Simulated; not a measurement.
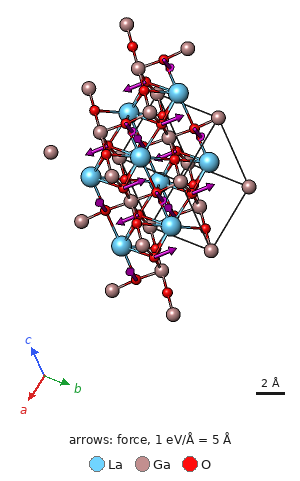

Starting geometry of a crystal of LaGaO₃ (built on the SrTiO3-140 type type) with the computed forces as purple arrows. A ball-and-stick model of the cell of the calculation, repeated 2 × 1 × 2 with one cell outlined, seen from a free direction.

Method: DFT, PBEsol, plane waves, PAW.

Input file:
```yaml
crystal:
  lattice:
    - [-2.77691733, 2.77691733, 3.94501084]
    - [2.77691733, -2.77691733, 3.94501084]
    - [2.77691733, 2.77691733, -3.94501084]
  atoms:
    - { symbol: La, position: [0.75, 0.25, 0.5] }
    - { symbol: La, position: [0.25, 0.75, 0.5] }
    - { symbol: Ga, position: [0.0, 0.0, 0.0] }
    - { symbol: Ga, position: [0.5, 0.5, 0.0] }
    - { symbol: O, position: [0.77095745, 0.27095745, 0.0419149] }
    - { symbol: O, position: [0.27095745, 0.22904255, 0.5] }
    - { symbol: O, position: [0.72904255, 0.77095745, 0.5] }
    - { symbol: O, position: [0.22904255, 0.72904255, 0.9580851] }
    - { symbol: O, position: [0.75, 0.75, 0.0] }
    - { symbol: O, position: [0.25, 0.25, 0.0] }
kpoints:
  mp_grid: { grid: [6, 6, 6] }
hamiltonian:
  xc: pbesol
scf:
  occupations: { method: fermi_dirac, width: 0.03 }
relax:
  f_tol: 0.01
  cell: {}
  max_steps: 120
```

Run as
```bash
dft run input.yaml --threads 4 --pin off --max-ram 4608MiB --backend cpu --events-out ev --progress --plain --runs-dir out
```

> Is this structure relaxed? If not, where do the atoms go?

It isn't relaxed: the largest force vector, on O atoms, is 0.37 eV/Å. The atoms end up moving mostly along the starting forces (cosine between the two patterns 1.00). The largest moves relative to the cell, 0.26 Å, are those of O5, O6, O7 and O8. O6 goes along [1 −1 0]. La and Ga stay in place. The volume changes by −4.4 %, with a = b = c 5.566 → 5.494 Å (−1.3 %), α 120.2° → 120.5°, β 120.2° → 120.5°, γ 89.7° → 89.1°. Among the contacts that change: La1–O5 2.670 → 2.471 Å, La1–O5 (another image) 2.902 → 3.056 Å, La1–O10 2.777 → 2.725 Å, Ga3–O10 1.973 → 1.958 Å. Among the angles between lasting bonds that change: Ga3–O8–Ga4 170.4° → 155.5°, La1–O8–La2 95.3° → 104.8°, La1–O8–La1 175.2° → 167.4°. The space group stays I4/mcm (No. 140). After 6 accepted moves (8 points after the start) the energy has fallen by 48.4 meV per atom. Largest force component: 0.26 eV/Å at the start, 0.00012 eV/Å at the end. Pressure: −8.95 GPa at the start and −0.01 GPa at the end. The SCF was repeated twice at an unchanged geometry on a basis and grid sized afresh for the cell, which shifted the energy by 1.8 meV per atom at most.

Cost: the PBEsol relaxation behind this (10 atoms in its input) took 14 s of wall time on 4 threads of Intel Xeon 6975P-C (Granite Rapids), with a peak memory of 0.68 GiB. The host was shared, so the time is rough. The program was a development build.
